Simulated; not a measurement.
# Ir: one change and its effect

System: Ir (1 atom in the cell).
Method of run 1: DFT, PBE, all-electron PAW with datasets made for the crystal, scalar-relativistic, no spin polarisation.

Its volume is 0.40 times that of the source entry. Text and figures count atoms from 1; the logs count them from 0 in places.

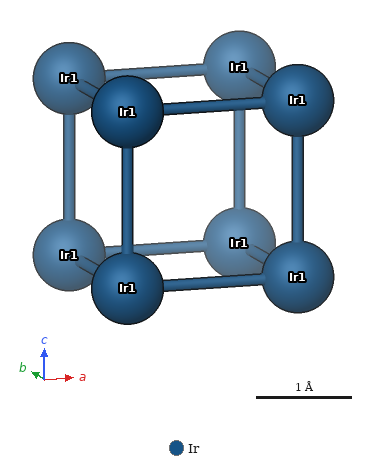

Figure 1. The input geometry (ball-and-stick view of the cell of the calculation, seen slightly off an axis; atoms are numbered from 1 in the order of the input). An atom can appear more than once, as a periodic image. Near neighbours in the periodic cell (some may lie outside the picture): Ir has 6 Ir at 1.89 Å.

## The input, run 1
```yaml
crystal:
  lattice:
    - [1.8942629581, 0.0, 0.0]
    - [0.0, 1.8942629581, 0.0]
    - [0.0, 0.0, 1.8942629581]
  atoms:
    - { symbol: Ir, position: [0.0, 0.0, 0.0] }
kpoints:
  mp_grid: { grid: [17, 17, 17] }
scf:
  occupations: { method: fermi_dirac, width: 0.08 }
hamiltonian:
  xc: pbe
  pseudopotentials: { kind: all_electron, datasets: crystal }
output:
  forces: true
  stress: true
  eigenvalues: true
```

Launched with:
```bash
dft run input.yaml --threads 1 --pin off --max-ram 2048MiB --backend cpu --events-out ev --progress --plain --runs-dir out
```

Hardware: 1 thread of Arm Neoverse V1, 112 GiB of memory available, shared host.

## Output, shortened to warnings, some set-up lines, iterations and results (run 1)
```
Basis set: ecut = 620 eV, 251 PW (Γ), exchange–correlation on 36×36×36 points (8 copies of the dense FFT grid, shifted against one another)
Symmetry: 48 space group operations
k-points: 165 of 4913
Initial density: superposition of atomic densities (neutral atoms: chi_scale 0, normalization atom)
Basis set: ecut = 900 eV, 437 PW (Γ), exchange–correlation on 40×40×40 points (8 copies of the dense FFT grid, shifted against one another)
[...]
SCF iter   1: F=—  HF=-484998.862585 eV  |F-HF|=—  |Δ(HF+E_count)|=         —  Δρ=6.04e-2  dr2=1.22e-1  ethr=4.02e-4  ⟨swp⟩=3.2  Hψ=18036  notcnv=0
SCF iter   2: F=—  HF=-484998.873989 eV  |F-HF|=—  |Δ(HF+E_count)|=   1.14e-2  Δρ=3.25e-2  dr2=3.95e-2  ethr=3.92e-4  ⟨swp⟩=3.0  Hψ=7602  notcnv=0
SCF iter   3: F=—  HF=-484998.875858 eV  |F-HF|=—  |Δ(HF+E_count)|=   1.87e-3  Δρ=4.94e-3  dr2=6.29e-4  ethr=2.05e-6  ⟨swp⟩=2.5  Hψ=14598  notcnv=0
SCF iter   4: F=—  HF=-484998.875546 eV  |F-HF|=—  |Δ(HF+E_count)|=   3.12e-4  Δρ=1.44e-3  dr2=7.18e-5  ethr=2.03e-6  ⟨swp⟩=3.0  Hψ=8075  notcnv=0
SCF iter   5: F=—  HF=-484998.876168 eV  |F-HF|=—  |Δ(HF+E_count)|=   6.22e-4  Δρ=5.54e-4  dr2=1.20e-5  ethr=2.32e-7  ⟨swp⟩=3.0  Hψ=9705  notcnv=0
SCF iter   6: F=—  HF=-484998.876158 eV  |F-HF|=—  |Δ(HF+E_count)|=   1.01e-5  Δρ=7.30e-5  dr2=9.67e-8  ethr=3.87e-8  ⟨swp⟩=3.0  Hψ=8271  notcnv=0
SCF iter   7: F=—  HF=-484998.876153 eV  |F-HF|=—  |Δ(HF+E_count)|=   4.46e-6  Δρ=4.64e-5  dr2=8.69e-8  ethr=3.12e-10  ⟨swp⟩=3.0  Hψ=8463  notcnv=0
SCF iter   8: F=-484998.876153 eV  HF=-484998.876153 eV  |F-HF|=0.00e0  |Δ(HF+E_count)|=   9.71e-8  Δρ=2.21e-6  dr2=1.61e-10  ethr=2.80e-10  ⟨swp⟩=3.0  Hψ=8459  notcnv=0
SCF 1 converged in 8 iterations: F = -484998.876153 eV  dr2 = 1.61e-10
  Residual-converged pass: ⟨swp⟩=2.8  Hψ=5237  notcnv=0  max |occ|·‖R‖ = 3.7e-6 eV (tolerance 3.7e-6 eV)  dr2=1.62e-10  dr2_onsite=1.98e-9  max |Δocc| = 5.9e-10
SCF converged after 8 iterations
Free energy (F): -484998.876153 eV
Harris-Foulkes:  -484998.876153 eV  (|F-HF|=0.00e0)
Internal energy: -484998.869470 eV  (E = F + TS)
E sigma→0 (E₀):  -484998.872811 eV
Entropy (-TS):   -0.006683 eV (-6.683 meV/atom)
Past the cutoff: the bands carry plane waves up to 1.75 times it, of which those up to 1.5 times it add -0.000420 eV an atom, each by itself; the spheres take 0.000134 eV an atom off the energy for waves past 1.75 times it
By the cutoff:   a pressure is off by up to 0.008 GPa (1.2 times the spheres' own share and the shells' term, over an atom's volume, and 0.004 GPa: a bound that held against runs at twice the plane waves)
Past the cutoffs: a stress includes 0.0019 GPa for waves and charges beyond them, in addition to the slope of what the spheres take
In the spheres:  the bands' charges fall short by 8.0e-7 e at most (sound up to 1e-3)
Fermi energy:    72.631015 eV
--- Per-component energies (eV) ---
  E_band       = 789.515451
  E_kinetic    = 1074.008886
  E_local      = -5133.303171  (includes V_loc(G=0)·N_el)
  E_nonlocal   = -1505.865924
  E_hartree    = 2639.930419
  E_xc         = -324.821882
  E_vxc        = -423.085450  (∫ρ·V_xc dr)
  E_paw        = -494229.768227  (= ΣΔE_a)
  E_vpaw       = -21346.631205  (= ΣTr[D̂ρ^β])
  E_ewald      = -10363.579834
  E_smearing   = -0.006683  (= −TS)
  E_closure    = 22844.530264  (closes the sum)
  Σ components = -484998.876153   (vs F -484998.876153, Δ=0.00e0)
  The terms above E_closure are by the made datasets' own strengths, without shells solved beside the bands.
--- Forces (eV/Å), atoms counted from 1 ---
  atom   1  Ir     0.00000000    -0.00000000     0.00000000
  max |Σ_I F_I| component: 2.63e-31 eV/Å
--- Stress (GPa, compression-positive) ---
     1901.992344       0.000000       0.000000
        0.000000    1901.992344       0.000000
        0.000000       0.000000    1901.992344
  P = ⅓ Tr σ = 1901.9923 GPa (19019.923 kbar)
```

For run 2 the input was changed thus:
```diff
-  pseudopotentials: { kind: all_electron, datasets: crystal }
+  pseudopotentials: { kind: nc }
```

What does this change do to the results?

The total energies belong to different models, so their difference says nothing on which is more stable or more accurate. The pressure goes from 1901.99 to 1907.26 GPa. The SCF takes 6 iterations against 8. The plane waves at Γ go from 437 to 461. On the same kind of shared host run 2 took about 0.13 times as long. The two runs start from different initial densities, which also moves the count.

## Output, shortened to warnings, some set-up lines, iterations and results (run 2)
```
Basis set: ecut = 925.187132 eV, 461 PW (Γ), exchange–correlation on 40×40×40 points (8 copies of the dense FFT grid, shifted against one another)
Symmetry: 48 space group operations
k-points: 165 of 4913
Initial density: superposition of atomic densities (chi_scale 0.1, normalization cell)
[...]
SCF iter   1: F=—  HF=-3565.169527 eV  |F-HF|=—  |Δ(HF+E_count)|=         —  Δρ=9.19e-2  dr2=3.88e-1  ethr=3.10e-3  ⟨swp⟩=7.1  Hψ=16359  notcnv=0
SCF iter   2: F=—  HF=-3565.002351 eV  |F-HF|=—  |Δ(HF+E_count)|=   1.67e-1  Δρ=2.59e-2  dr2=2.21e-2  ethr=2.28e-3  ⟨swp⟩=2.1  Hψ=4162  notcnv=0  defer=57
SCF iter   3: F=—  HF=-3564.991942 eV  |F-HF|=—  |Δ(HF+E_count)|=   1.04e-2  Δρ=5.79e-3  dr2=8.99e-4  ethr=1.30e-4  ⟨swp⟩=2.4  Hψ=3886  notcnv=0  defer=57
SCF iter   4: F=—  HF=-3564.991620 eV  |F-HF|=—  |Δ(HF+E_count)|=   3.22e-4  Δρ=8.38e-4  dr2=1.37e-5  ethr=5.29e-6  ⟨swp⟩=2.6  Hψ=3293  notcnv=0  defer=57
SCF iter   5: F=—  HF=-3564.991612 eV  |F-HF|=—  |Δ(HF+E_count)|=   7.79e-6  Δρ=1.25e-4  dr2=4.53e-7  ethr=8.03e-8  ⟨swp⟩=2.0  Hψ=3427  notcnv=0  defer=57
SCF iter   6: F=-3564.991612 eV  HF=-3564.991612 eV  |F-HF|=2.29e-8  |Δ(HF+E_count)|=   2.20e-7  Δρ=3.06e-5  dr2=2.71e-8  ethr=5.88e-10  ⟨swp⟩=9.7  Hψ=12887  notcnv=0
SCF 1 converged in 6 iterations: F = -3564.991612 eV  dr2 = 2.71e-8
SCF converged after 6 iterations
Free energy (F): -3564.991612 eV
Harris-Foulkes:  -3564.991612 eV  (|F-HF|=2.29e-8)
Internal energy: -3564.985072 eV  (E = F + TS)
E sigma→0 (E₀):  -3564.988342 eV
Entropy (-TS):   -0.006540 eV (-6.540 meV/atom)
Fermi energy:    60.033417 eV
--- Per-component energies (eV) ---
  E_band       = 398.277077
  E_kinetic    = 988.348278
  E_local      = -734.937944  (includes V_loc(G=0)·N_el)
  E_nonlocal   = 171.796821
  E_hartree    = 223.757476
  E_xc         = -1097.326838
  E_vxc        = -474.440507  (∫ρ·V_xc dr)
  E_ewald      = -3116.622864
  E_smearing   = -0.006540  (= −TS)
  E_closure    = -0.000000  (closes the sum)
  Σ components = -3564.991612   (vs F -3564.991612, Δ=0.00e0)
--- Forces (eV/Å), atoms counted from 1 ---
  atom   1  Ir     0.00000000     0.00000000    -0.00000000
  max |Σ_I F_I| component: 6.57e-32 eV/Å
--- Stress (GPa, compression-positive) ---
     1907.258342       0.000000       0.000000
        0.000000    1907.258342       0.000000
        0.000000       0.000000    1907.258342
  P = ⅓ Tr σ = 1907.2583 GPa (19072.583 kbar)
```

## The two runs side by side

| quantity | run 1 | run 2 |
| --- | --- | --- |
| outcome | converged | converged |
| free energy per atom (eV) | −484998.8762 | −3564.9916 |
| energy per atom, smearing taken to zero (eV) | −484998.8728 | −3564.9883 |
| pressure (GPa) | 1901.99 | 1907.26 |
| largest force (eV/Å) | 0.000 | 0.000 |
| SCF iterations | 8 | 6 |
| irreducible k-points | 165 | 165 |
| plane waves at Γ | 437 | 461 |
| wall time (shared host) | 23 s | 2.9 s |

For both runs: Spin–orbit coupling is left out, which matters for Ir. For run 1: The cell is under a pressure of 1902 GPa at this level, so it is not at its equilibrium volume. For run 2: The cell is under a pressure of 1907 GPa at this level, so it is not at its equilibrium volume.
